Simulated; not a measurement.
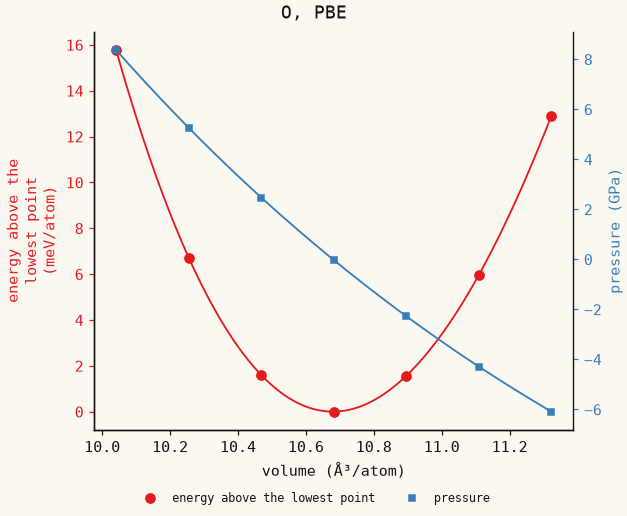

Plotted: energy above the lowest point and pressure against volume for O, space group Fd-3m (No. 227) (one of a set of cubic test structures, which need not be the stable phase).

Computed with a development build: equation of state of a cubic crystal from periodic Kohn-Sham density functional theory without spin, third-order Birch-Murnaghan fit to the free energies; pressure corrected for the finite basis. Level: PBE.

- structure type: diamond
- atoms in cell: 2
- space group number: 227
- lattice centring: face-centred primitive
- k mesh: 43×43×43
- occupation method: Fermi–Dirac
- occupation width: 0.06123 eV
- wave cutoff: 420 eV
- datasets: soft-1 PAW
- density tolerance: 1e−07 eV
- bands: 10
- density cutoff ratio: 4
- search for lower states: default

Give the fitted equation-of-state parameters.

Answer. A third-order Birch–Murnaghan fit gives V0 = 10.68 Å³/atom, B0 = 119 GPa and B′ = 4.4.

How does the pressure vary with volume?

Answer. It falls from 8.4 GPa at volume 10.04 Å³/atom to −6.1 GPa at 11.32 Å³/atom, and changes sign near 10.68 Å³/atom.

Keep in mind: cubic model structure, not the ambient form.
